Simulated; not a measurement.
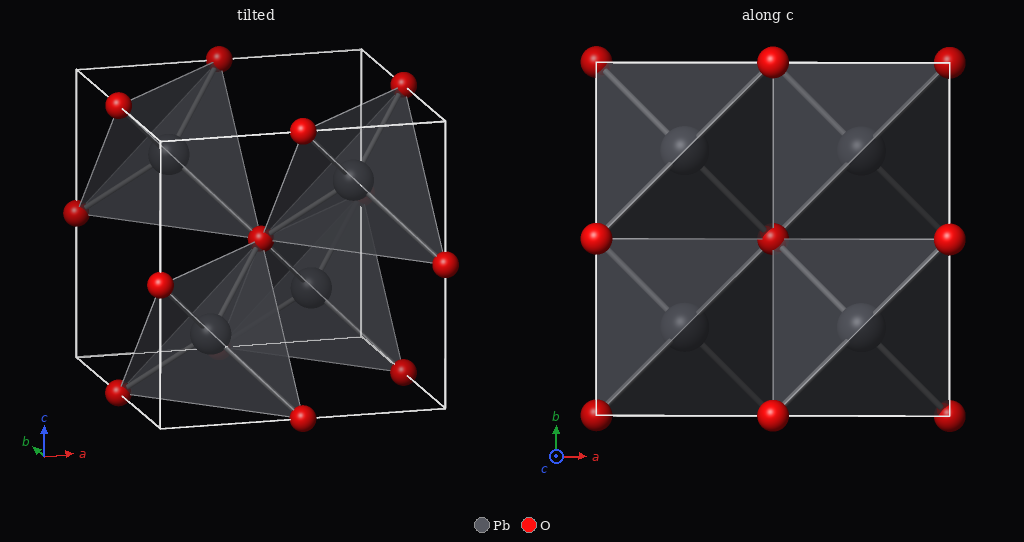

The structure above is drawn in polyhedral style and viewed slightly off an axis and along the c axis. The drawn cell (a repeat of the simulation cell) is outlined; an atom on or near a face, edge or corner is repeated at each equivalent position.

PbO, a = 5.592 Å, b = 5.592 Å, c = 5.592 Å, α = 90.12°, β = 90.12°, γ = 90.12°. Strictly the space group is R3m (No. 160, within 0.01 Å). It is a distorted form of a face-centred cubic structure, space group F-43m (No. 216) within 0.25 Å: zinc blende (sphalerite type). The structure comes from a structure type filled with these elements by a generator (whether the compound takes this form wasn't checked). The cell was then strained or its atoms displaced on purpose. It was the input of a calculation with the program.

This one geometry was computed with an electronic-structure code (DFT, plane waves, PAW) at three levels of theory: HSE06, PBE and r2SCAN. It was relaxed with r2SCAN and then strained.

Question: Which level gives the highest pressure at this volume, and what does that say about its equilibrium volume?

Answer: Highest: PBE (2.6 GPa), which points to the largest equilibrium volume. Lowest, with the smallest volume: HSE06 (0.6 GPa) and r2SCAN (0.2 GPa). Levels within 0.5 GPa of each other can't be told apart.

Question: How does the band gap change with the level of theory?

Answer: PBE: a gap of 0.42 eV, indirect; r2SCAN: a gap of 0.61 eV, indirect; HSE06: a gap of 1.03 eV, indirect.

Question: Collect the results in a table.

Answer:
| level | cutoff (eV) | k-mesh of the run's cell | gap (eV) | pressure (GPa) |
| --- | --- | --- | --- | --- |
| HSE06 | 420 | 6×6×6 | 1.03 | 0.6 |
| PBE | 420 | 8×8×8 | 0.42 | 2.6 |
| r2SCAN | 500 | 8×8×8 | 0.61 | 0.2 |

Gaps are taken on the k-mesh, the band path or extra points of each run.

Wall time of the runs with 2 atoms in the input: PBE single point, 0.96 s; r2SCAN single point, 2 s; HSE06 single point, 35 s. They ran on 4 threads of Intel Xeon 6975P-C (Granite Rapids). Launch command: `dft run input.yaml --threads 4 --pin off --max-ram 3686MiB --backend cpu --events-out ev --progress --plain --runs-dir out`. Each time covers all that its run computed. The hosts were shared, and the program was a development build.
